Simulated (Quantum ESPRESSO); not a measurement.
# GaAs: 7 runs along one coordinate

System: GaAs (Fm-3m, 2 atoms in the cell).
Method: Kohn-Sham DFT of a periodic cell, PBE, SSSP 1.3 efficiency PBE, no spin polarisation (Quantum ESPRESSO 7.5).

The 7 runs differ only in the geometry, by an even scaling of the cell at fixed fractional positions. The structure was built on a prototype by a generator; it need not be a known phase.

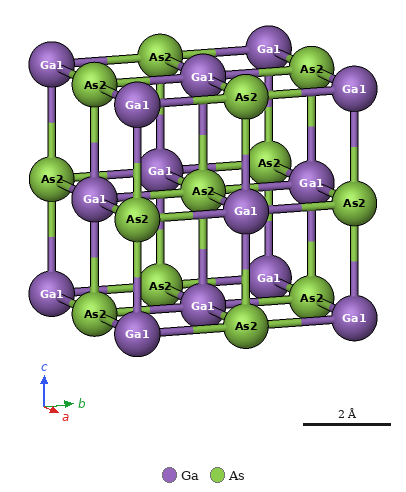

Figure 1. The structure of run 4 (ball-and-stick view of the cell 4 times as large as that of the calculation, set on its symmetry axes, seen slightly off an axis; atoms are numbered from 1 in the order of the input).

## The input of run 4
```
&CONTROL
  calculation = 'scf'
  prefix = 'pwscf'
  outdir = './tmp'
  pseudo_dir = './pseudo'
  tprnfor = .true.
  tstress = .true.
  disk_io = 'low'
/
&SYSTEM
  ibrav = 0
  nat = 2
  ntyp = 2
  ecutwfc = 70
  ecutrho = 560
  nbnd = 15
  occupations = 'smearing'
  smearing = 'fd'
  degauss = 0.00367493
/
&ELECTRONS
  conv_thr = 4d-10
  electron_maxstep = 120
  mixing_beta = 0.5
/
ATOMIC_SPECIES
Ga    69.7230 Ga.pbe-dn-kjpaw_psl.1.0.0.UPF
As    74.9216 As.pbe-n-rrkjus_psl.0.2.UPF
CELL_PARAMETERS angstrom
   0.0000000000    2.6958900000    2.6958900000
   2.6958900000    0.0000000000    2.6958900000
   2.6958900000    2.6958900000    0.0000000000
ATOMIC_POSITIONS crystal
Ga     0.0000000000    0.0000000000    0.0000000000
As     0.5000000000    0.5000000000    0.5000000000
K_POINTS automatic
9 9 9 0 0 0
```

## File pp_density.in of run 4
```
&INPUTPP
  prefix = 'pwscf'
  outdir = './tmp'
  filplot = 'density.dat'
  plot_num = 0
/
&PLOT
  nfile = 1
  filepp(1) = 'density.dat'
  iflag = 3
  output_format = 6
  fileout = 'density.cube'
/
```

## File pp_potential.in of run 4
```
&INPUTPP
  prefix = 'pwscf'
  outdir = './tmp'
  filplot = 'potential.dat'
  plot_num = 11
/
&PLOT
  nfile = 1
  filepp(1) = 'potential.dat'
  iflag = 3
  output_format = 6
  fileout = 'potential.cube'
/
```

Command:
```bash
OMP_NUM_THREADS=1 pw.x -in pw.in > pw.out
OMP_NUM_THREADS=1 pp.x -in pp_density.in > pp_density.out
OMP_NUM_THREADS=1 pp.x -in pp_potential.in > pp_potential.out
```

Lattice vectors (Å) and fractional positions of run 4:
```
   0.000000    2.695890    2.695890
   2.695890    0.000000    2.695890
   2.695890    2.695890    0.000000
Ga  0.000000  0.000000  0.000000
As  0.500000  0.500000  0.500000
```

Run 3 has the same physical settings and fractional positions; its lattice vectors (Å) are:
```
   0.000000    2.677796    2.677796
   2.677796    0.000000    2.677796
   2.677796    2.677796    0.000000
```

## Results, with one run withheld

```tsv
run	volume per atom (Å³)	free energy per atom, from the lowest run given (meV)	pressure (GPa)
1	18.418	18.27	5.04
2	18.810	7.97	3.14
3	19.201	?	?
4	19.593	0.00	0.02
5	19.985	1.35	−1.33
6	20.377	5.83	−2.53
7	20.769	13.11	−3.60
```

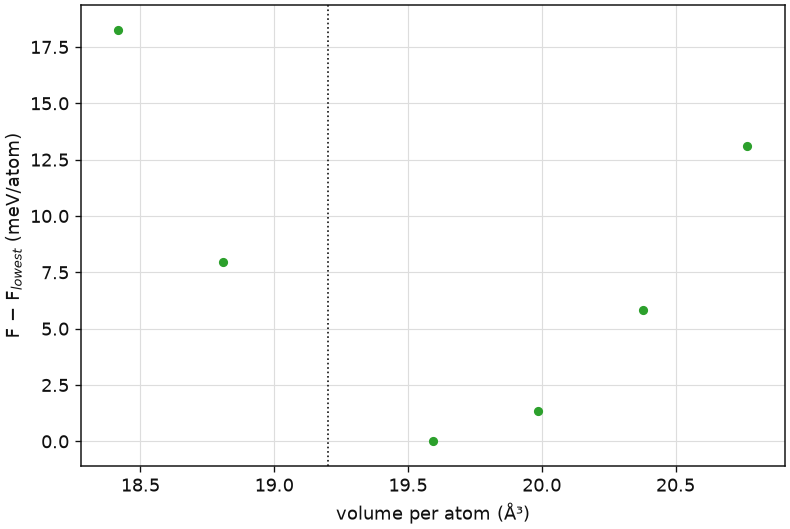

Figure 2. Free energy per atom of the runs given; the dotted line marks run 3.

What should run 3 give?

A cubic polynomial in V^(−2/3) (the Birch–Murnaghan form), fitted to the 6 runs given, misses them by at most 0.03 meV per atom. With x = V^(−2/3) − 0.13742 Å⁻², it reads F = −0.036898 − 23.803 x + 5.1183e+05 x² + 1.0716e+06 x³ (meV per atom). At run 3 it gives 2.05 meV per atom, and the run itself gives 2.09. The slope of the fit gives a pressure −dF/dV of 1.61 GPa there, and the run prints 1.47 GPa. The two needn't agree exactly: the fit is approximate, and the printed stress carries an error of its own. The fit has its minimum at 19.625 Å³ per atom, where V d²F/dV² gives 70.2 GPa: the bulk modulus at this level, since symmetry fixes the shape and the positions.

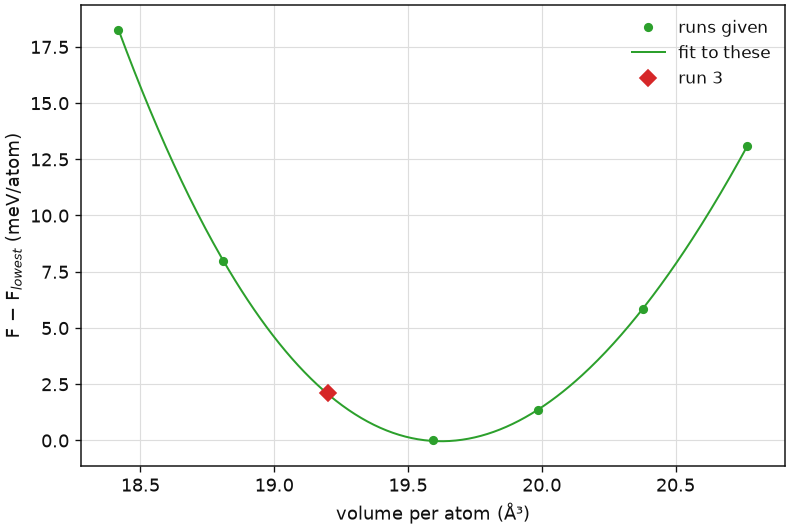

Figure 3. The fit and the withheld run.

## Some lines of the output (run 3)
```
[...]
     total energy              =    -296.12844139 Ry
     total energy              =    -296.13000567 Ry
     total energy              =    -296.13005714 Ry
     total energy              =    -296.13013151 Ry
     total energy              =    -296.13021860 Ry
     total energy              =    -296.13022152 Ry
     total energy              =    -296.13022136 Ry
     total energy              =    -296.13022149 Ry
     total energy              =    -296.13022150 Ry
     the Fermi energy is     8.7033 ev
!    total energy              =    -296.13022150 Ry
     The total energy is F=E-TS. E is the sum of the following terms:
     Computing stress (Cartesian axis) and pressure
          total   stress  (Ry/bohr**3)                   (kbar)     P=       14.69
```

Time and hardware: 7 timed runs behind this (PBE single point; inputs of 2 atoms) took 42 to 84 s of wall time each (median 52 s), on one thread of Arm Neoverse V1. The hosts were shared with other jobs, which can slow a run.
